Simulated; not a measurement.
Geometry relaxation of SiB$_{6}$

- system: SiB$_{6}$ (F-43m, 7 atoms in the cell)
- method: DFT PBE, scalar-relativistic, plane waves, PAW, no spin polarisation

The structure was made by a generator, so it may or may not be a known phase. Figures and captions count atoms from 1; the log counts them from 0 in places.

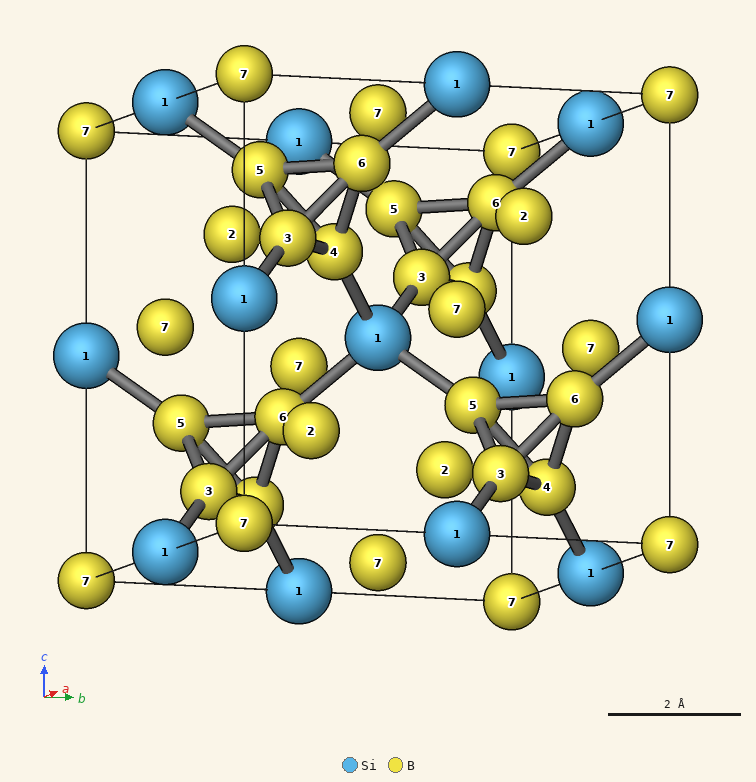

Fig. 1: The input geometry (ball-and-stick view of the cell 4 times as large as that of the calculation, set on its symmetry axes, seen at an oblique angle; atoms are numbered from 1 in the order of the input).

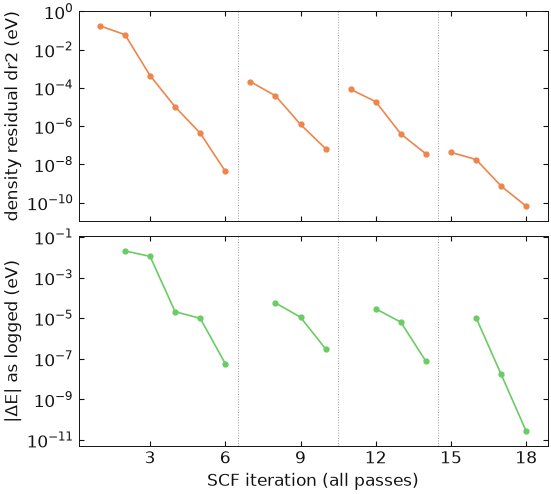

Fig. 2: Convergence of the self-consistent field: density residual dr2 and size of the energy change against the SCF iteration. The dotted lines part the SCF passes of the relaxation: geometry steps, rejected trials and re-solves on a re-selected basis. The passes take 6, 4, 4 and 4 iterations.

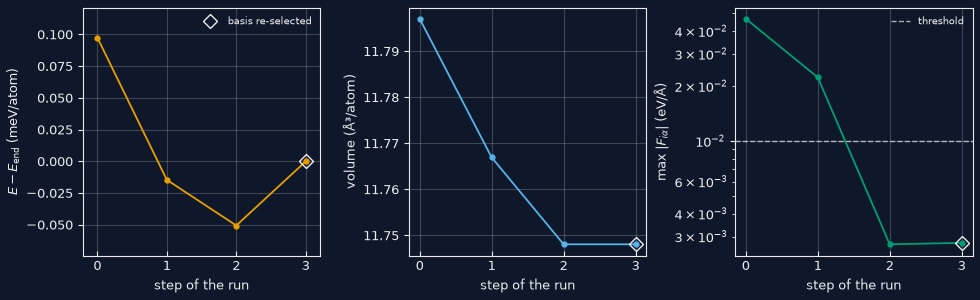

Fig. 3: Progress of the relaxation, step by step (the first geometry is step 0 here and step 1 in the log). The energy falls by 0.1 meV per atom in 2 geometry steps. Largest force component: 0.047 eV/Å at the start, 0.0028 eV/Å at the end. Pressure: −0.35 GPa at the start and 0.01 GPa at the end. The atoms keep their places relative to the cell (all moves are under 0.005 Å). The volume changes by −0.4 %, with a = b = c 6.913 → 6.903 Å (−0.1 %). Among the contacts that change: Si1–B3 1.950 → 1.946 Å. The space group stays F-43m (No. 216). A last SCF at the same geometry on a re-selected plane-wave basis shifts the energy by +0.1 meV per atom. (Atoms are counted from 1 in the order of the input.)

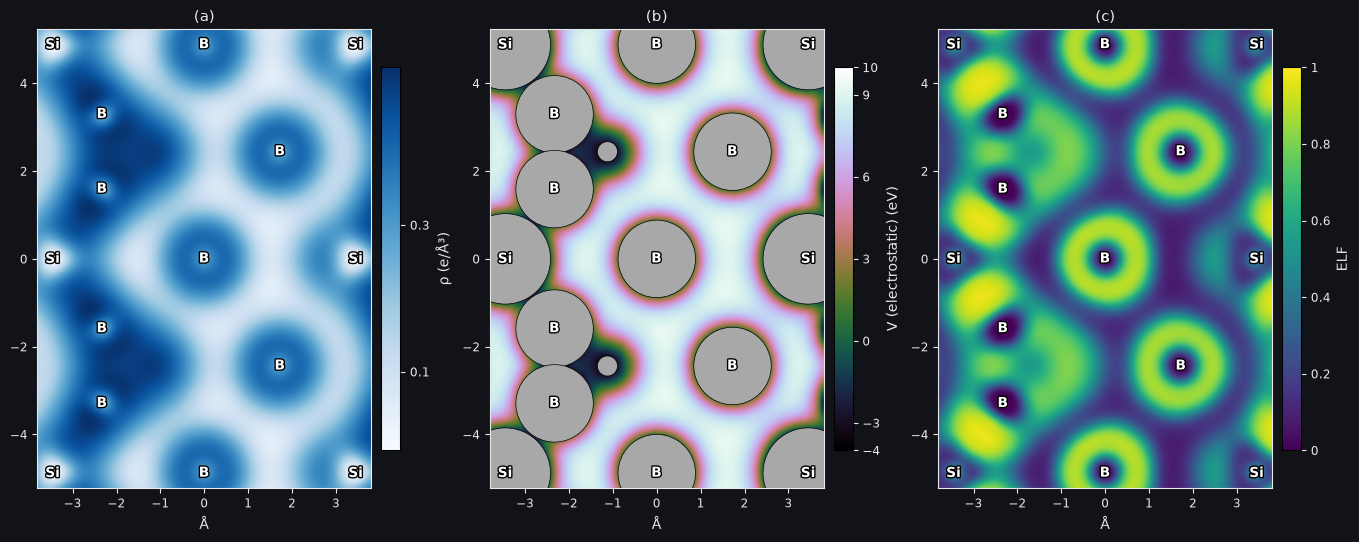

Fig. 4: (a) valence charge density (pseudo); (b) electrostatic potential (local pseudopotential plus Hartree) felt by an electron; (c) ELF on the (110) plane of the conventional cell. Grey discs, where drawn, cover atomic cores. The section cuts through Si and B sites. B–B (1.70 Å): ρ is about 0.85 e/Å³ halfway, a local maximum along the line; the ELF peaks at about 0.75 between the atoms (localised, shared-pair bonding). Si–B (1.95 Å): ρ at the midpoint is about 0.79 e/Å³; the ELF peaks at about 1 between the atoms, which marks localised, shared-pair bonding. Away from the nuclei the density in this plane falls to 0.07 e/Å³ at its lowest. Outside the cores the potential energy rises away from the atoms and is highest about 1.7 Å from the nearest atoms; outside the discs it spans about 13 eV, and its zero is arbitrary. The fields are those of the smooth PAW valence density.

The input that produced these results follows, with the program's output.

Input
```yaml
crystal:
  lattice:
    - [0.0, 3.4563193956, 3.4563193956]
    - [3.4563193956, 0.0, 3.4563193956]
    - [3.4563193956, 3.4563193956, 0.0]
  atoms:
    - { symbol: Si, position: [0.5, 0.5, 0.5] }
    - { symbol: B, position: [0.25, 0.25, 0.25] }
    - { symbol: B, position: [0.6628899014, 0.0113302959, 0.6628899014] }
    - { symbol: B, position: [0.6628899014, 0.6628899014, 0.6628899014] }
    - { symbol: B, position: [0.0113302959, 0.6628899014, 0.6628899014] }
    - { symbol: B, position: [0.6628899014, 0.6628899014, 0.0113302959] }
    - { symbol: B, position: [0.0, 0.0, 0.0] }
basis:
  ecutwfc: 420
kpoints:
  mp_grid: { grid: [10, 10, 10] }
hamiltonian:
  xc: pbe
scf:
  occupations: { method: gaussian, width: 0.1 }
output:
  forces: true
  stress: true
  eigenvalues: true
  write_density: true
  write_potential: true
  elf: true
  volumetric_format: npy
relax:
  adjacent_minimum: "off"
  f_tol: 0.01
  max_steps: 80
  cell: { stress_tol: 0.05 }
```

Launch command:
```bash
dft run input.yaml --threads 1 --pin off --max-ram 2560MiB --backend cpu --events-out ev --progress --plain --runs-dir out
```

The program's output
```
Engine: dft, aarch64-unknown-linux-gnu
Pseudopotentials: kind: paw
Pseudopotential: Si, paw, valence charge 4, recommended cutoff 420 eV (normal), Si.paw
Pseudopotential: B, paw, valence charge 3, recommended cutoff 420 eV (normal), B.paw
Functional definition: PBE
  parameter kappa = 0.804
  parameter beta = 0.06672455060314922
  exchange = pbe_x(kappa = kappa, mu = beta*pi^2/3)
  correlation = pbe_c(beta = beta)
Crystal: 7 atoms, lattice volume = 82.579 Å³
Basis set: ecut = 420 eV, 1639 PW (Γ), exchange–correlation on 72×72×72 points (8 copies of the dense FFT grid, shifted against one another)
Bands: 18, of which v1, the nominal top of the filled ones, is band 11 counted from 1 (10 counted from 0)
Symmetry: 24 space group operations
Space group: F-43m (ITA 216), of the structure as read, at distance tolerance 4.4e-5 Å
k-points: 47 of 1000 (time reversal used)
Non-local potential: Si, projectors of the file, l = 0: 2, l = 1: 2, l = 2: 2
Non-local potential: B, projectors of the file, l = 0: 2, l = 1: 2, l = 2: 1
PAW form: soft (Blöchl's): semilocal exchange-correlation on the pseudo side does not see the compensation charge
PAW one-centre angular grid: Si, 110 points (default); XC on 64 Gauss nodes
PAW one-centre angular grid: B, 110 points (default); XC on 64 Gauss nodes
Initial density: superposition of atomic densities (neutral atoms: chi_scale 0, normalization atom), corrected by the library's trained network
Initial wavefunctions: pseudopotential atomic-orbital guess
Functional: x = pbe(κ = 0.804, μ = 0.2195149727645171), c = pbe(β = 0.06672455060314922)
SCF iter   1: F=—  HF=-1559.131073 eV  |F-HF|=—  |Δ(HF+E_count)|=         —  Δρ=9.33e-3  dr2=1.77e-1  ethr=1.77e-3  ⟨swp⟩=5.2  Hψ=4786  notcnv=0  defer=1
preconditioner: auto → Kerker (q_TF=auto, 2.189 Å⁻¹)  [metal: Δε(μ)=0.016 eV  Ē_g=7.256 eV  σ=0.100 eV  W_gap=0.09  n_scr=14 (ndim 8)  ℏωp=19.2 eV  f_vac=0.000  D(μ)=2.59/eV (n_scr^D=14)]
SCF iter   2: F=—  HF=-1559.110522 eV  |F-HF|=—  |Δ(HF+E_count)|=   2.06e-2  Δρ=5.42e-3  dr2=6.09e-2  ethr=8.03e-4  ⟨swp⟩=1.0  Hψ=1222  notcnv=0  defer=1
SCF iter   3: F=—  HF=-1559.099447 eV  |F-HF|=—  |Δ(HF+E_count)|=   1.11e-2  Δρ=5.50e-4  dr2=4.43e-4  ethr=2.77e-4  ⟨swp⟩=2.7  Hψ=1245  notcnv=0  defer=1
SCF iter   4: F=—  HF=-1559.099426 eV  |F-HF|=—  |Δ(HF+E_count)|=   2.09e-5  Δρ=1.22e-4  dr2=1.02e-5  ethr=2.01e-6  ⟨swp⟩=2.7  Hψ=1195  notcnv=0  defer=2
SCF iter   5: F=—  HF=-1559.099417 eV  |F-HF|=—  |Δ(HF+E_count)|=   9.83e-6  Δρ=2.92e-5  dr2=4.28e-7  ethr=4.63e-8  ⟨swp⟩=1.8  Hψ=1195  notcnv=0  defer=58
SCF iter   6: F=-1559.099417 eV  HF=-1559.099417 eV  |F-HF|=2.04e-9  |Δ(HF+E_count)|=   5.79e-8  Δρ=2.53e-6  dr2=4.38e-9  ethr=4.55e-10  ⟨swp⟩=12.5  Hψ=6064  notcnv=0
SCF 1 converged in 6 iterations: F = -1559.099417 eV  dr2 = 4.38e-9
  greatest PAW one-centre occupation: 0.677 electrons in one spin orbital (limit 2), on the B atom at site 6 (counted from 0), in its partial waves of l = 0
relax step   1: F+E_penalty+E_count = -1559.09941660 eV  Δ(F+E_penalty+E_count) = +0.000e0 eV  max|allowed force component| = 4.672e-2 eV/Å  Δτ_max = 0.0000 Å  P = -0.355 GPa  Ω = 82.579 Å³  (6 SCF iters, dr2 threshold 1.00e-7 eV, accepted)
Crystal: 7 atoms, lattice volume = 82.369 Å³
Initial density: handed on by an earlier stage of this run
Initial wavefunctions: those handed on with the density
iter 1 solved again at ethr=9.43e-7 eV; its pass at ethr=3.10e-3 eV (dr2=2.07e-4 eV) is discarded
SCF iter   1: F=—  HF=-1559.100270 eV  |F-HF|=—  |Δ(HF+E_count)|=         —  Δρ=3.63e-4  dr2=2.12e-4  ethr=9.43e-7  ⟨swp⟩=1.0  Hψ=4458  notcnv=0
preconditioner: auto → Kerker (q_TF=auto, 2.189 Å⁻¹)  [metal: Δε(μ)=0.041 eV  Ē_g=7.357 eV  σ=0.100 eV  W_gap=0.23  n_scr=14 (ndim 8)  ℏωp=19.2 eV  f_vac=0.000  D(μ)=2.36/eV (n_scr^D=14)]
SCF iter   2: F=—  HF=-1559.100213 eV  |F-HF|=—  |Δ(HF+E_count)|=   5.66e-5  Δρ=1.66e-4  dr2=3.88e-5  ethr=9.43e-7  ⟨swp⟩=1.0  Hψ=846  notcnv=0
SCF iter   3: F=—  HF=-1559.100202 eV  |F-HF|=—  |Δ(HF+E_count)|=   1.11e-5  Δρ=2.91e-5  dr2=1.23e-6  ethr=1.77e-7  ⟨swp⟩=2.1  Hψ=1325  notcnv=0
SCF iter   4: F=-1559.100202 eV  HF=-1559.100202 eV  |F-HF|=5.25e-9  |Δ(HF+E_count)|=   3.10e-7  Δρ=8.67e-6  dr2=6.64e-8  ethr=1.43e-9  ⟨swp⟩=9.9  Hψ=5959  notcnv=0
SCF 2 converged in 4 iterations: F = -1559.100202 eV  dr2 = 6.64e-8
relax step   2: F+E_penalty+E_count = -1559.10020159 eV  Δ(F+E_penalty+E_count) = -7.850e-4 eV  max|allowed force component| = 2.233e-2 eV/Å  Δτ_max = 0.0010 Å  P = -0.124 GPa  Ω = 82.369 Å³  energy of the carried Pulay correction = +2.236e-4 eV  (4 SCF iters, dr2 threshold 3.14e-7 eV, accepted)
Crystal: 7 atoms, lattice volume = 82.237 Å³
iter 1 solved again at ethr=3.69e-7 eV; its pass at ethr=3.10e-3 eV (dr2=8.12e-5 eV) is discarded
SCF iter   1: F=—  HF=-1559.100489 eV  |F-HF|=—  |Δ(HF+E_count)|=         —  Δρ=2.38e-4  dr2=8.43e-5  ethr=3.69e-7  ⟨swp⟩=1.0  Hψ=4458  notcnv=0
preconditioner: auto → Kerker (q_TF=auto, 2.190 Å⁻¹)  [metal: Δε(μ)=0.041 eV  Ē_g=7.361 eV  σ=0.100 eV  W_gap=0.22  n_scr=14 (ndim 8)  ℏωp=19.2 eV  f_vac=0.000  D(μ)=2.37/eV (n_scr^D=14)]
SCF iter   2: F=—  HF=-1559.100460 eV  |F-HF|=—  |Δ(HF+E_count)|=   2.89e-5  Δρ=1.16e-4  dr2=1.90e-5  ethr=3.69e-7  ⟨swp⟩=1.0  Hψ=846  notcnv=0
SCF iter   3: F=—  HF=-1559.100454 eV  |F-HF|=—  |Δ(HF+E_count)|=   6.40e-6  Δρ=1.58e-5  dr2=3.92e-7  ethr=8.62e-8  ⟨swp⟩=2.8  Hψ=1391  notcnv=0
SCF iter   4: F=-1559.100454 eV  HF=-1559.100454 eV  |F-HF|=2.02e-9  |Δ(HF+E_count)|=   7.51e-8  Δρ=6.50e-6  dr2=3.55e-8  ethr=1.75e-10  ⟨swp⟩=8.5  Hψ=4929  notcnv=0
SCF 3 converged in 4 iterations: F = -1559.100454 eV  dr2 = 3.55e-8
relax step   3: F+E_penalty+E_count = -1559.10045399 eV  Δ(F+E_penalty+E_count) = -2.524e-4 eV  max|allowed force component| = 2.719e-3 eV/Å  Δτ_max = 0.0008 Å  P = +0.016 GPa  Ω = 82.237 Å³  energy of the carried Pulay correction = +3.640e-4 eV  (4 SCF iters, dr2 threshold 3.85e-8 eV, accepted)
Initial wavefunctions: pseudopotential atomic-orbital guess (no wavefunctions were taken with the density)
iter 1 solved again at ethr=1.02e-7 eV; its pass at ethr=3.10e-3 eV (dr2=2.25e-5 eV) is discarded
SCF iter   1: F=—  HF=-1559.100111 eV  |F-HF|=—  |Δ(HF+E_count)|=         —  Δρ=1.08e-5  dr2=4.25e-8  ethr=1.02e-7  ⟨swp⟩=3.0  Hψ=6793  notcnv=0
preconditioner: auto → Kerker (q_TF=auto, 2.190 Å⁻¹)  [metal: Δε(μ)=0.040 eV  Ē_g=7.359 eV  σ=0.100 eV  W_gap=0.22  n_scr=14 (ndim 8)  ℏωp=19.2 eV  f_vac=0.000  D(μ)=2.37/eV (n_scr^D=14)]
SCF iter   2: F=—  HF=-1559.100100 eV  |F-HF|=—  |Δ(HF+E_count)|=   1.06e-5  Δρ=6.15e-6  dr2=1.79e-8  ethr=1.93e-10  ⟨swp⟩=2.3  Hψ=1380  notcnv=0
SCF iter   3: F=—  HF=-1559.100100 eV  |F-HF|=—  |Δ(HF+E_count)|=   1.72e-8  Δρ=1.03e-6  dr2=7.30e-10  ethr=8.13e-11  ⟨swp⟩=2.0  Hψ=1372  notcnv=0
SCF iter   4: F=-1559.100100 eV  HF=-1559.100100 eV  |F-HF|=1.10e-10  |Δ(HF+E_count)|=  2.68e-11  Δρ=4.63e-7  dr2=6.45e-11  ethr=1.00e-12  ⟨swp⟩=5.5  Hψ=4728  notcnv=0
SCF 4 converged in 4 iterations: F = -1559.100100 eV  dr2 = 6.45e-11
relax step   4: F+E_penalty+E_count = -1559.10010000 eV  Δ(F+E_penalty+E_count) = +3.540e-4 eV  max|allowed force component| = 2.769e-3 eV/Å  Δτ_max = 0.0000 Å  P = +0.011 GPa  Ω = 82.237 Å³  stress off target by 1.09e-2 GPa  SCF on the basis re-selected at this cell (its energy is not comparable with the rows above)  (4 SCF iters)
basis re-selected at this cell: Δ(F+E_penalty+E_count) = +3.540e-4 eV, ΔP = -0.005 GPa vs the last step (what re-selecting the basis moved, of the pressure what is left beyond the Pulay correction that the steps carried, after the strain that the cell walked since its last selection, with what the two solves' SCF thresholds leave and, on support functions, any second-order correction that the steps lacked; it is no measure of the basis error at this ecutwfc). This SCF's stress stands 1.09e-2 GPa from its target on what of the cell is left free (relax.cell.stress_tol is 5.00e-2 GPa) and its largest allowed force component is 2.77e-3 eV/Å (relax.f_tol is 1.00e-2 eV/Å): within both
SCF converged after 4 iterations
Free energy (F): -1559.100100 eV
Harris-Foulkes:  -1559.100100 eV  (|F-HF|=1.10e-10)
Internal energy: -1559.088236 eV  (E = F + TS)
E sigma→0 (E₀):  -1559.094168 eV
Entropy (-TS):   -0.011864 eV (-1.695 meV/atom)
Fermi energy:    5.362133 eV
--- Per-component energies (eV) ---
  E_band       = 10.417220
  E_kinetic    = 291.833159
  E_local      = -244.368551  (includes V_loc(G=0)·N_el)
  E_nonlocal   = 110.521468
  E_hartree    = 64.885185
  E_xc         = -235.650839
  E_vxc        = -259.229188  (∫ρ·V_xc dr)
  E_paw        = -983.901315  (= ΣΔE_a)
  E_vpaw       = -18.109983  (= ΣTr[D̂ρ^β])
  E_aug_tail   = -0.000003  (compensation charges beyond the density's cutoff)
  E_ewald      = -562.407340
  E_smearing   = -0.011864  (= −TS)
  E_closure    = 0.000000  (closes the sum)
  Σ components = -1559.100100   (vs F -1559.100100, Δ=0.00e0)
--- Forces (eV/Å), atoms counted from 1 ---
  atom   1  Si     0.00000000    -0.00000000    -0.00000000
  atom   2  B     -0.00000000     0.00000000     0.00000000
  atom   3  B      0.00276859    -0.00276859     0.00276859
  atom   4  B     -0.00276859    -0.00276859    -0.00276859
  atom   5  B     -0.00276859     0.00276859     0.00276859
  atom   6  B      0.00276859     0.00276859    -0.00276859
  atom   7  B      0.00000000    -0.00000000    -0.00000000
  max |Σ_I F_I| component: 7.22e-16 eV/Å
--- Stress (GPa, compression-positive) ---
        0.010933      -0.000000      -0.000000
       -0.000000       0.010933       0.000000
       -0.000000       0.000000       0.010933
  P = ⅓ Tr σ = 0.0109 GPa (0.109 kbar)
--- Band table (eV; the first three rows and the last of 47) ---
  k-point 0: bands = ["-7.8761", "-3.6580", "0.7441", "0.7441", "0.7441", "0.9362", "1.8830", "1.8830", "1.8830", "2.8689", "5.4196", "5.4196", "5.4196", "5.4257", "5.4257", "9.2810", "9.2810", "9.2810"]
  k-point 1: bands = ["-7.8349", "-3.7018", "0.1696", "0.6391", "0.6391", "0.9944", "2.0275", "2.0275", "2.4837", "2.7511", "4.7380", "4.7380", "5.7840", "6.2827", "6.2827", "8.9792", "9.2213", "9.2213"]
  k-point 2: bands = ["-7.7205", "-3.8215", "-0.6800", "0.4473", "0.4473", "1.3233", "2.2526", "2.2573", "2.2573", "3.5770", "4.3807", "4.3807", "6.5723", "7.2032", "7.2032", "8.3659", "9.0156", "9.0156"]
  k-point 46: bands = ["-7.1971", "-3.9729", "-2.0689", "-1.8806", "0.6229", "1.2891", "1.7450", "2.5174", "4.6379", "5.2040", "5.2275", "6.7612", "6.8912", "7.4005", "7.8258", "8.7337", "8.8838", "9.2531"]
--- Relaxed structure (3 steps of the walk, 3 accepted, 1 SCFs on fresh bases) ---
  F+E_penalty+E_count = -1559.10010000 eV   max|allowed force component| = 2.769e-3 eV/Å   (the final SCF, on the basis selected at the relaxed cell)
  cell:  # Å, volume = 82.2365 Å³
    - [6.178138589885903e-34, 3.451529429247392, 3.451529429247392]
    - [3.451529429247392, -3.3119918213821327e-34, 3.451529429247392]
    - [3.451529429247392, 3.451529429247392, 7.96151880139936e-34]
  atoms:
    - { symbol: Si, position: [0.49999999999999994, 0.49999999999999994, 0.49999999999999994] }
    - { symbol: B, position: [0.25000000000000006, 0.25000000000000006, 0.25000000000000006] }
    - { symbol: B, position: [0.6627389490909339, 0.01178315272719832, 0.6627389490909339] }
    - { symbol: B, position: [0.6627389490909339, 0.6627389490909339, 0.6627389490909339] }
    - { symbol: B, position: [0.01178315272719832, 0.6627389490909339, 0.6627389490909339] }
    - { symbol: B, position: [0.6627389490909339, 0.6627389490909339, 0.01178315272719832] }
    - { symbol: B, position: [5.124077819237001e-17, 5.123181570905103e-17, 5.124077819237001e-17] }
```

Trajectory as extended XYZ (Å, eV, eV/Å), 4 frames, from step=1 to step=4
```
7
Lattice="0.0000 3.4563 3.4563 3.4563 0.0000 3.4563 3.4563 3.4563 0.0000" Properties=species:S:1:pos:R:3:forces:R:3 step=1 energy=-1559.09942 pressure_GPa=-0.35
Si    3.4563    3.4563    3.4563    0.0000   0.0000   0.0000
B     1.7282    1.7282    1.7282    0.0000   0.0000   0.0000
B     2.3303    4.5823    2.3303    0.0467  -0.0467   0.0467
B     4.5823    4.5823    4.5823   -0.0467  -0.0467  -0.0467
B     4.5823    2.3303    2.3303   -0.0467   0.0467   0.0467
B     2.3303    2.3303    4.5823    0.0467   0.0467  -0.0467
B     0.0000    0.0000    0.0000    0.0000   0.0000   0.0000
7
Lattice="0.0000 3.4534 3.4534 3.4534 0.0000 3.4534 3.4534 3.4534 0.0000" Properties=species:S:1:pos:R:3:forces:R:3 step=2 energy=-1559.10020 pressure_GPa=-0.12
Si    3.4534    3.4534    3.4534    0.0000   0.0000   0.0000
B     1.7267    1.7267    1.7267    0.0000   0.0000   0.0000
B     2.3289    4.5778    2.3289    0.0223  -0.0223   0.0223
B     4.5778    4.5778    4.5778   -0.0223  -0.0223  -0.0223
B     4.5778    2.3289    2.3289   -0.0223   0.0223   0.0223
B     2.3289    2.3289    4.5778    0.0223   0.0223  -0.0223
B     0.0000    0.0000    0.0000    0.0000   0.0000   0.0000
7
Lattice="0.0000 3.4515 3.4515 3.4515 0.0000 3.4515 3.4515 3.4515 0.0000" Properties=species:S:1:pos:R:3:forces:R:3 step=3 energy=-1559.10045 pressure_GPa=0.02
Si    3.4515    3.4515    3.4515    0.0000   0.0000   0.0000
B     1.7258    1.7258    1.7258    0.0000   0.0000   0.0000
B     2.3281    4.5749    2.3281    0.0027  -0.0027   0.0027
B     4.5749    4.5749    4.5749   -0.0027  -0.0027  -0.0027
B     4.5749    2.3281    2.3281   -0.0027   0.0027   0.0027
B     2.3281    2.3281    4.5749    0.0027   0.0027  -0.0027
B     0.0000    0.0000    0.0000    0.0000   0.0000   0.0000
7
Lattice="0.0000 3.4515 3.4515 3.4515 0.0000 3.4515 3.4515 3.4515 0.0000" Properties=species:S:1:pos:R:3:forces:R:3 step=4 energy=-1559.10010 pressure_GPa=0.01
Si    3.4515    3.4515    3.4515    0.0000   0.0000   0.0000
B     1.7258    1.7258    1.7258    0.0000   0.0000   0.0000
B     2.3281    4.5749    2.3281    0.0028  -0.0028   0.0028
B     4.5749    4.5749    4.5749   -0.0028  -0.0028  -0.0028
B     4.5749    2.3281    2.3281   -0.0028   0.0028   0.0028
B     2.3281    2.3281    4.5749    0.0028   0.0028  -0.0028
B     0.0000    0.0000    0.0000    0.0000   0.0000   0.0000
```

Key numbers

- outcome: converged
- space group (tolerance 0.01 Å): F-43m (216)
- electrons treated: 22
- free energy: −1559.1001 eV
- Fermi energy: 5.362 eV
- gap on the k-point mesh: none (metallic)
- pressure: 0.01 GPa
- final volume: 82.24 Å³
- largest force (length of the vector) at the end: 0.005 eV/Å
- final cell: a = 4.881 Å, b = 4.881 Å, c = 4.881 Å, α = 60.00°, β = 60.00°, γ = 60.00°
- hardware: 1 thread of Arm Neoverse V2, 24 GiB of memory available, shared host
- wall time: 26 s
- peak memory: 0.35 GiB
